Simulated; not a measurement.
## Single-point calculation of TaN (part 4 of 4)

Continued. System: TaN (4 atoms in the cell). Method: DFT LDA+U, scalar-relativistic, plane waves, PAW, Ueff = 8 eV on Ta atom 1 d; Ueff = 8 eV on Ta atom 3 d, spin-polarised; cutoff 420 eV, 7×7×7 k-mesh, Gaussian smearing of 0.05 eV, collinear spins. The structure was built on a prototype by a generator; it need not be a known phase. The run did not end well. It belongs to a series of runs on one base structure; here: site moments held.

Geometry of the input (Å; fractional positions):
```
0.0000  2.4911  2.4911
4.9823  2.4911  2.4911
4.9823  4.9823  0.0000
Ta 0.0000  0.0000  0.0000
N  0.2500  0.2500  -0.0000
Ta 0.0000  -0.0000  0.5000
N  0.2500  0.2500  0.5000
```

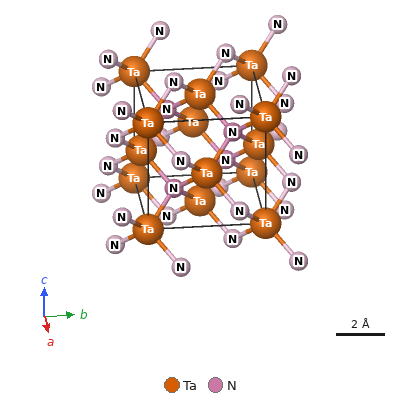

**Figure 1.** The structure as given in the input (ball-and-stick view of the cell 2 times as large as that of the calculation, set on its symmetry axes, seen at an oblique angle; neighbours outside the cell are drawn fainter). An atom can appear more than once, as a periodic image.

**Log, continued**
```
SCF iter 120: F=-20097.381631 eV  HF=-20097.361555 eV  |F-HF|=2.01e-2  |Δ(HF+E_count)|=   2.41e-2  Δρ=4.05e-3 (↑4.05e-3 ↓2.07e-3)  dr2=8.65e-3  dr2_m=3.75e-3  M=2.356 μB ∫|m|=3.139 μB  β_m=0.53  ethr=1.46e-5  ⟨swp⟩=2.3  Hψ=3249  notcnv=0  defer=61
SCF iter 121: F=-20097.400630 eV  HF=-20097.379803 eV  |F-HF|=2.08e-2  |Δ(HF+E_count)|=   1.82e-2  Δρ=3.91e-3 (↑3.91e-3 ↓2.48e-3)  dr2=7.87e-3  dr2_m=4.16e-3  M=2.328 μB ∫|m|=3.119 μB  β_m=0.39  ethr=1.46e-5  ⟨swp⟩=2.2  Hψ=2849  notcnv=0  defer=60
SCF iter 122: F=-20097.361132 eV  HF=-20097.347909 eV  |F-HF|=1.32e-2  |Δ(HF+E_count)|=   3.19e-2  Δρ=3.52e-3 (↑3.52e-3 ↓1.69e-3)  dr2=8.72e-3  dr2_m=1.95e-3  M=2.266 μB ∫|m|=3.055 μB  β_m=0.32  ethr=1.46e-5  ⟨swp⟩=2.5  Hψ=2824  notcnv=0  defer=58
SCF iter 123: F=-20097.386039 eV  HF=-20097.363932 eV  |F-HF|=2.21e-2  |Δ(HF+E_count)|=   1.60e-2  Δρ=3.63e-3 (↑3.63e-3 ↓2.29e-3)  dr2=9.63e-3  dr2_m=2.12e-3  M=2.398 μB ∫|m|=3.170 μB  β_m=0.30  ethr=1.46e-5  ⟨swp⟩=2.6  Hψ=3576  notcnv=0  defer=58
SCF iter 124: F=-20097.351560 eV  HF=-20097.343006 eV  |F-HF|=8.55e-3  |Δ(HF+E_count)|=   2.09e-2  Δρ=2.40e-3 (↑2.40e-3 ↓1.03e-3)  dr2=3.59e-3  dr2_m=6.97e-4  M=2.068 μB ∫|m|=2.873 μB  β_m=0.90  ethr=1.46e-5  ⟨swp⟩=2.3  Hψ=3777  notcnv=0  defer=58
SCF iter 125: F=-20097.522669 eV  HF=-20097.444020 eV  |F-HF|=7.86e-2  |Δ(HF+E_count)|=   1.01e-1  Δρ=7.37e-3 (↑7.37e-3 ↓4.93e-3)  dr2=2.69e-2  dr2_m=1.53e-2  M=2.381 μB ∫|m|=3.201 μB  β_m=0.95  ethr=9.98e-6  ⟨swp⟩=2.9  Hψ=4318  notcnv=0  defer=60  recentre
SCF iter 126: F=-20097.304040 eV  HF=-20097.287460 eV  |F-HF|=1.66e-2  |Δ(HF+E_count)|=   1.57e-1  Δρ=5.46e-3 (↑5.46e-3 ↓9.12e-4)  dr2=1.56e-2  dr2_m=5.16e-3  M=2.429 μB ∫|m|=3.237 μB  β_m=0.33  ethr=9.98e-6  ⟨swp⟩=3.2  Hψ=4841  notcnv=0  defer=55
SCF iter 127: F=-20097.362953 eV  HF=-20097.336784 eV  |F-HF|=2.62e-2  |Δ(HF+E_count)|=   4.93e-2  Δρ=5.34e-3 (↑5.34e-3 ↓1.11e-3)  dr2=1.76e-2  dr2_m=4.11e-3  M=2.610 μB ∫|m|=3.410 μB  ethr=9.98e-6  ⟨swp⟩=2.3  Hψ=3703  notcnv=0  defer=57
Constraint outer step 4 at iter 127: max|Δm| = 4.61e-2 μB  λ_eff = 2.000 eV/μB²  [c0 t0: forced δμ = +1.844e-1 eV/μB]
Mixer restart at iter 127: flushing history
SCF iter 128: F=-20097.357585 eV  HF=-20097.333503 eV  |F-HF|=2.41e-2  |Δ(HF+E_count)|=         —  Δρ=3.79e-3 (↑3.79e-3 ↓1.56e-3)  dr2=5.83e-3  dr2_m=2.77e-3  M=2.434 μB ∫|m|=3.209 μB  β_m=0.98  ethr=9.98e-6  ⟨swp⟩=2.2  Hψ=3565  notcnv=0  defer=59
SCF iter 129: F=-20097.479545 eV  HF=-20097.403210 eV  |F-HF|=7.63e-2  |Δ(HF+E_count)|=   6.97e-2  Δρ=6.24e-3 (↑6.24e-3 ↓1.01e-3)  dr2=1.55e-2  dr2_m=5.35e-3  M=2.524 μB ∫|m|=3.282 μB  β_m=0.99  ethr=1.62e-5  ⟨swp⟩=2.5  Hψ=3242  notcnv=0  defer=60  recentre
SCF iter 130: F=-20097.463175 eV  HF=-20097.396447 eV  |F-HF|=6.67e-2  |Δ(HF+E_count)|=   6.76e-3  Δρ=5.85e-3 (↑5.85e-3 ↓9.35e-4)  dr2=1.36e-2  dr2_m=4.68e-3  M=2.506 μB ∫|m|=3.267 μB  β_m=0.99  ethr=1.62e-5  ⟨swp⟩=1.0  Hψ=1958  notcnv=0  defer=60
SCF iter 131: F=-20097.388570 eV  HF=-20097.377102 eV  |F-HF|=1.15e-2  |Δ(HF+E_count)|=   1.93e-2  Δρ=3.45e-3 (↑3.45e-3 ↓2.00e-3)  dr2=9.58e-3  dr2_m=1.79e-3  M=2.405 μB ∫|m|=3.180 μB  β_m=1.00  ethr=1.62e-5  ⟨swp⟩=2.4  Hψ=3553  notcnv=0  defer=60
SCF iter 132: F=-20097.405305 eV  HF=-20097.387336 eV  |F-HF|=1.80e-2  |Δ(HF+E_count)|=   1.02e-2  Δρ=3.19e-3 (↑3.19e-3 ↓1.46e-3)  dr2=4.87e-3  dr2_m=1.72e-3  M=2.429 μB ∫|m|=3.207 μB  β_m=1.00  ethr=1.62e-5  ⟨swp⟩=2.2  Hψ=2811  notcnv=0  defer=58
SCF iter 133: F=-20097.443141 eV  HF=-20097.413190 eV  |F-HF|=3.00e-2  |Δ(HF+E_count)|=   2.59e-2  Δρ=4.22e-3 (↑4.22e-3 ↓2.05e-3)  dr2=9.15e-3  dr2_m=3.20e-3  M=2.560 μB ∫|m|=3.341 μB  β_m=0.27  ethr=1.35e-5  ⟨swp⟩=2.6  Hψ=3117  notcnv=0  defer=58
SCF iter 134: F=-20097.450462 eV  HF=-20097.415138 eV  |F-HF|=3.53e-2  |Δ(HF+E_count)|=   1.95e-3  Δρ=5.37e-3 (↑5.37e-3 ↓3.03e-3)  dr2=1.01e-2  dr2_m=7.44e-3  M=2.559 μB ∫|m|=3.350 μB  β_m=0.70  ethr=1.35e-5  ⟨swp⟩=2.1  Hψ=2972  notcnv=0  defer=57
SCF iter 135: F=-20097.424640 eV  HF=-20097.406831 eV  |F-HF|=1.78e-2  |Δ(HF+E_count)|=   8.31e-3  Δρ=3.25e-3 (↑3.25e-3 ↓1.90e-3)  dr2=5.17e-3  dr2_m=2.46e-3  M=2.245 μB ∫|m|=3.025 μB  β_m=0.61  ethr=1.35e-5  ⟨swp⟩=2.2  Hψ=3530  notcnv=0  defer=56
SCF iter 136: F=-20097.417218 eV  HF=-20097.405129 eV  |F-HF|=1.21e-2  |Δ(HF+E_count)|=   1.70e-3  Δρ=2.72e-3 (↑2.72e-3 ↓1.80e-3)  dr2=3.04e-3  dr2_m=2.15e-3  M=2.053 μB ∫|m|=2.821 μB  β_m=0.92  ethr=1.35e-5  ⟨swp⟩=2.5  Hψ=3653  notcnv=0  defer=54
SCF iter 137: F=-20097.428750 eV  HF=-20097.411904 eV  |F-HF|=1.68e-2  |Δ(HF+E_count)|=   6.77e-3  Δρ=3.22e-3 (↑3.22e-3 ↓2.07e-3)  dr2=4.04e-3  dr2_m=3.02e-3  M=2.042 μB ∫|m|=2.799 μB  β_m=0.96  ethr=8.44e-6  ⟨swp⟩=2.1  Hψ=2465  notcnv=0  defer=55
SCF iter 138: F=-20097.426828 eV  HF=-20097.410156 eV  |F-HF|=1.67e-2  |Δ(HF+E_count)|=   1.75e-3  Δρ=3.18e-3 (↑3.18e-3 ↓1.40e-3)  dr2=4.45e-3  dr2_m=2.10e-3  M=2.112 μB ∫|m|=2.881 μB  β_m=0.46  ethr=8.44e-6  ⟨swp⟩=2.1  Hψ=3172  notcnv=0  defer=55
SCF iter 139: F=-20097.435828 eV  HF=-20097.419534 eV  |F-HF|=1.63e-2  |Δ(HF+E_count)|=   9.38e-3  Δρ=3.35e-3 (↑3.35e-3 ↓2.14e-3)  dr2=4.12e-3  dr2_m=3.34e-3  M=2.060 μB ∫|m|=2.842 μB  ethr=8.44e-6  ⟨swp⟩=2.4  Hψ=3089  notcnv=0  defer=55
Constraint outer step 5 at iter 139: max|Δm| = 5.59e-2 μB  λ_eff = 2.000 eV/μB²  [c0 t0: forced δμ = -2.235e-1 eV/μB]
Mixer restart at iter 139: flushing history
SCF iter 140: F=-20097.490247 eV  HF=-20097.448234 eV  |F-HF|=4.20e-2  |Δ(HF+E_count)|=         —  Δρ=6.47e-3 (↑6.47e-3 ↓4.15e-3)  dr2=1.43e-2  dr2_m=1.37e-2  M=2.228 μB ∫|m|=3.041 μB  β_m=0.98  ethr=8.44e-6  ⟨swp⟩=2.9  Hψ=3844  notcnv=0  defer=58
SCF iter 141: F=-20097.425137 eV  HF=-20097.382505 eV  |F-HF|=4.26e-2  |Δ(HF+E_count)|=   6.57e-2  Δρ=4.46e-3 (↑4.46e-3 ↓2.75e-3)  dr2=1.21e-2  dr2_m=3.84e-3  M=2.441 μB ∫|m|=3.238 μB  β_m=0.57  ethr=3.98e-5  ⟨swp⟩=2.5  Hψ=3734  notcnv=0  defer=59
SCF iter 142: F=-20097.559792 eV  HF=-20097.436632 eV  |F-HF|=1.23e-1  |Δ(HF+E_count)|=   5.41e-2  Δρ=8.00e-3 (↑8.00e-3 ↓3.34e-3)  dr2=2.99e-2  dr2_m=1.10e-2  M=2.632 μB ∫|m|=3.439 μB  β_m=0.78  ethr=3.37e-5  ⟨swp⟩=1.9  Hψ=2499  notcnv=0  defer=60  recentre
SCF iter 143: F=-20097.511661 eV  HF=-20097.432265 eV  |F-HF|=7.94e-2  |Δ(HF+E_count)|=   4.37e-3  Δρ=7.51e-3 (↑7.51e-3 ↓3.42e-3)  dr2=2.96e-2  dr2_m=1.05e-2  M=2.647 μB ∫|m|=3.470 μB  β_m=0.33  ethr=3.37e-5  ⟨swp⟩=1.3  Hψ=2156  notcnv=0  defer=59
SCF iter 144: F=-20097.478594 eV  HF=-20097.427158 eV  |F-HF|=5.14e-2  |Δ(HF+E_count)|=   5.11e-3  Δρ=5.36e-3 (↑5.36e-3 ↓3.01e-3)  dr2=1.66e-2  dr2_m=5.43e-3  M=2.720 μB ∫|m|=3.550 μB  β_m=0.99  ethr=3.37e-5  ⟨swp⟩=2.0  Hψ=2983  notcnv=0  defer=59
SCF iter 145: F=-20097.462099 eV  HF=-20097.409516 eV  |F-HF|=5.26e-2  |Δ(HF+E_count)|=   1.76e-2  Δρ=6.35e-3 (↑6.35e-3 ↓3.80e-3)  dr2=1.99e-2  dr2_m=1.02e-2  M=2.610 μB ∫|m|=3.422 μB  β_m=0.61  ethr=3.37e-5  ⟨swp⟩=2.4  Hψ=3442  notcnv=0  defer=60
SCF iter 146: F=-20097.476819 eV  HF=-20097.416800 eV  |F-HF|=6.00e-2  |Δ(HF+E_count)|=   7.28e-3  Δρ=5.63e-3 (↑5.63e-3 ↓4.12e-3)  dr2=1.46e-2  dr2_m=9.57e-3  M=2.376 μB ∫|m|=3.204 μB  β_m=0.18  ethr=3.37e-5  ⟨swp⟩=2.4  Hψ=3393  notcnv=0  defer=61
SCF iter 147: F=-20097.615102 eV  HF=-20097.478211 eV  |F-HF|=1.37e-1  |Δ(HF+E_count)|=   6.14e-2  Δρ=9.12e-3 (↑9.12e-3 ↓6.49e-3)  dr2=3.24e-2  dr2_m=2.68e-2  M=2.602 μB ∫|m|=3.420 μB  β_m=0.31  ethr=3.37e-5  ⟨swp⟩=2.3  Hψ=2866  notcnv=0  defer=60  recentre
SCF iter 148: F=-20097.605878 eV  HF=-20097.469952 eV  |F-HF|=1.36e-1  |Δ(HF+E_count)|=   8.26e-3  Δρ=9.48e-3 (↑9.48e-3 ↓6.98e-3)  dr2=3.10e-2  dr2_m=3.12e-2  M=2.497 μB ∫|m|=3.331 μB  ethr=3.37e-5  ⟨swp⟩=4.7  Hψ=11010  notcnv=0
Constraint outer step 6 at iter 148: max|Δm| = 2.47e-2 μB  λ_eff = 2.000 eV/μB²  [c0 t0: forced δμ = -9.875e-2 eV/μB]
Mixer restart at iter 148: flushing history
SCF iter 149: F=-20097.669302 eV  HF=-20097.495741 eV  |F-HF|=1.74e-1  |Δ(HF+E_count)|=         —  Δρ=1.12e-2 (↑1.12e-2 ↓7.90e-3)  dr2=4.61e-2  dr2_m=4.20e-2  M=2.585 μB ∫|m|=3.434 μB  β_m=0.52  ethr=3.37e-5  ⟨swp⟩=4.3  Hψ=10411  notcnv=0
SCF iter 150: F=-20097.717511 eV  HF=-20097.525976 eV  |F-HF|=1.92e-1  |Δ(HF+E_count)|=   3.02e-2  Δρ=1.02e-2 (↑1.02e-2 ↓6.39e-3)  dr2=4.88e-2  dr2_m=2.65e-2  M=2.825 μB ∫|m|=3.643 μB  β_m=0.69  ethr=1.28e-4  ⟨swp⟩=4.6  Hψ=11842  notcnv=0
Occupation matrices written to [file]
Error: did not converge after 150 iterations: mag_constraint = 4.95e-2 (threshold 7.07e-3), under the density mixer `msr1`, which `scf.mixing.algorithm: auto` chose by the deck's other keys (type `scf.mixing.algorithm: msr1` to keep it); raise the magnetisation constraint `lambda`, loosen `magnetization.spin_locking.freeze_energy_tol` (the window is √(ε_frz/λ_eff)), or reconsider whether the target moment or locked direction is reachable for this system
```

**Outcome**

```csv
quantity,value
outcome,not converged
space group (tolerance 0.01 Å),F-43m (216)
wall time,72 s (CPU time 2.2 min)
peak memory,0.45 GiB
```

**Diagnosis**

The run did not converge: “did not converge after 150 iterations: mag_constraint = 4.95e-2 (threshold 7.07e-3), under the density mixer `msr1`, which `scf.mixing.algorithm: auto` chose by the deck's other keys (type `scf.mixing.algorithm: msr1` to keep it) …” Its last values are not results. Notes on the run: the SCF threshold is looser than advised for the printed stress.

Hardware: 2 threads of Intel Xeon Platinum 8259CL (Skylake/Cascade Lake). The host was shared with other jobs. The program was a development build.
